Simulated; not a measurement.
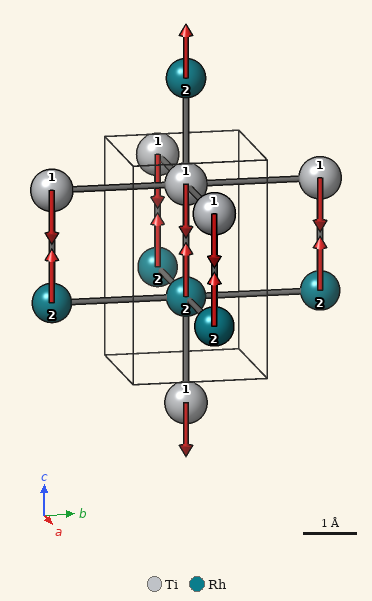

This is a relaxation of crystalline TiRh (a generated structure, set up in P4mm) (coarse preliminary run). The starting structure is drawn; red arrows show the displacements (the part carried along by the change of the cell is left out), magnified 30 times.

A ball-and-stick model of the cell of the calculation, seen slightly off an axis.

All numbers below come from DFT PBE, scalar-relativistic, plane waves, PAW. Set-up: plane-wave cutoff 420 eV; k-point mesh 6 × 6 × 4; occupations gaussian; smearing width 0.1 eV; no spin polarisation; cell and atoms relaxed; force threshold 0.04 eV/Å; at most 70 steps.

Q: Describe the change and its energy.

A: The energy falls by 404 meV per atom in 5 accepted moves (7 points after the start). The largest force component goes from 1.3 to 0.00053 eV/Å. The pressure goes from 40.89 to 0.02 GPa. The SCF was repeated twice at an unchanged geometry on a basis and grid sized afresh for the cell, which shifted the energy by 2.5 meV per atom at most. The largest moves relative to the cell, 0.036 Å, are those of Ti1 and Rh2. Ti1 goes along −c. Largest moves by element: Ti 0.036 Å, Rh 0.036 Å. The volume changes by +17.7 %, with a = b 2.606 → 2.685 Å (+3.0 %), c 4.260 → 4.725 Å (+10.9 %). Among the contacts that change: Ti1–Rh2 2.065 → 2.363 Å, Ti1–Rh2 (another image) 2.195 → 2.363 Å, Rh2–Rh2 2.606 → 2.685 Å, Ti1–Ti1 2.606 → 2.685 Å. The space group (tolerance 0.01 Å) goes from P4mm (No. 99) to P4/mmm (No. 123).

Limits of the set-up: the k-point mesh may be coarse for a cell with partly filled bands.

A run of the PBE cell relaxation behind this (2 atoms in its input) took 17 s of wall time on one thread of Arm Neoverse V1, with a peak memory of 0.31 GiB. The command was `dft run input.yaml --threads 1 --pin off --max-ram 2560MiB --backend cpu --events-out ev --progress --plain --runs-dir out`. The host was shared, and the program was a development build.
